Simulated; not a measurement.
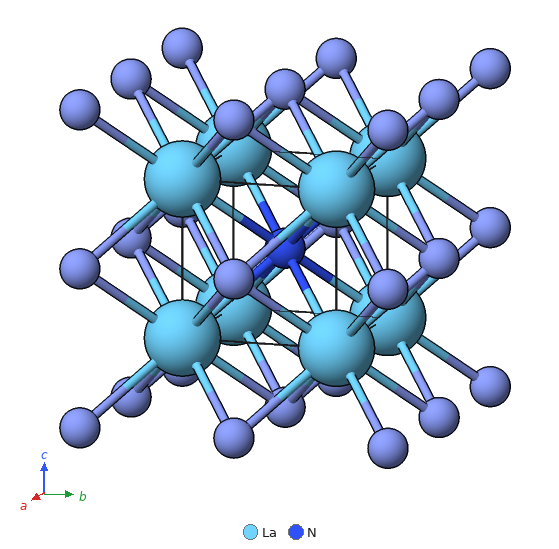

Ball-and-stick model, viewed slightly off an axis. The conventional unit cell is outlined; an atom on or near a face, edge or corner is repeated at each equivalent position. Atoms of adjacent cells appear where they bond to atoms in the box, in fainter colours. Cell: a = 3.17 Å, b = 3.17 Å, c = 3.17 Å, α = 90.00°, β = 90.00°, γ = 90.00°.

The initial geometry was a random cell made by a generator, so it need not be a real form of the compound. Earlier steps of the study may have refined or changed the cell and positions. It went into a calculation with the program.

Q: Caption:

A: The structure is one of LaN. The atoms follow space group Pm-3m (No. 221); the Bravais lattice is primitive cubic. The arrangement is known as caesium chloride (CsCl, B2) type. One cell contains 1 La, 1 N, 2 atoms in all. La is coordinated by eight N in a cubic arrangement at about 2.7 Å. The N atoms are each bonded to eight La in a cubic arrangement at about 2.7 Å. The bonds build a three-dimensional framework.

Electronic-structure method: DFT PBE, scalar-relativistic, plane waves, PAW. Parameters: a cutoff energy of 420 eV, the zone sampled with 18×18×18 points, Gaussian smearing of 0.1 eV, no spin polarisation.

Q: What is the band gap, if any?

A: No gap: in this calculation bands cross the Fermi level.

Q: What does a Bader analysis give?

A: La +1.64 e; N -1.64 e.

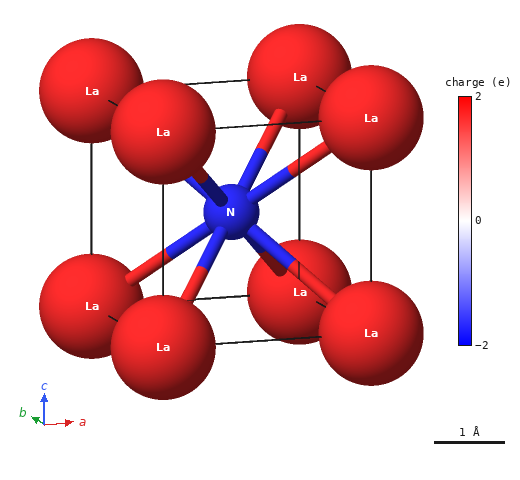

The atoms coloured by those charges. The run's cell of 2 atoms is drawn.

Q: Is the structure relaxed at this level of theory?

A: Yes. All forces vanish to within 0.01 eV/Å. The pressure is 0.0 GPa, close to zero.

The PBE single point behind this (2 atoms in its input) took 22 s of wall time on one thread of Arm Neoverse V1, with a peak memory of 0.38 GiB. The command was `dft run input.yaml --threads 1 --pin off --max-ram 2048MiB --backend cpu --events-out ev --progress --plain --runs-dir out`. The host was shared, and the program was a development build.
